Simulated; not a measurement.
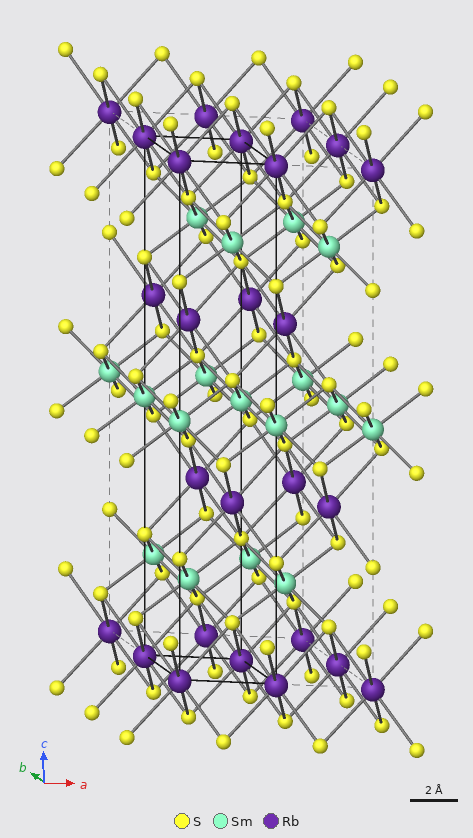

View slightly off an axis, drawn as a ball-and-stick model. The drawn cell (a repeat of the simulation cell) (solid box) is repeated to 2×2×1 cells. Some atoms of the next cells are drawn as well.

The composition is RbSmS₂.

Describe the environment of the Rb atoms.

Each Rb has six S in a distorted octahedral arrangement at about 3.3 to 3.4 Å.

Describe the environment of the Sm atoms.

Six S in an octahedral arrangement at about 2.8 to 2.9 Å.

How do the bonded atoms link up through the crystal?

With all bonds counted the structure is a three-dimensional framework. Leaving out the bonds to Rb, what remains is SmS2 layers parallel to (001).

From which higher-symmetry structure does this one deviate slightly?

It is a distorted form of a rhombohedral (trigonal R) structure, space group R-3m (No. 166) within 0.25 Å: α-NaFeO₂ type.

The picture shows a known structure type with the cell strained and the atoms shaken on purpose; the geometry isn't optimised. It went into a calculation with the program.

Timing: the run behind this (4 atoms in its input) needed 3.1 min (wall time) on one thread of AMD EPYC 9R45 (Zen 5). The command was `dft run input.yaml --threads 1 --pin off --max-ram 2560MiB --backend cpu --events-out ev --progress --plain --runs-dir out`. The host was shared with other jobs. The program was a development build.
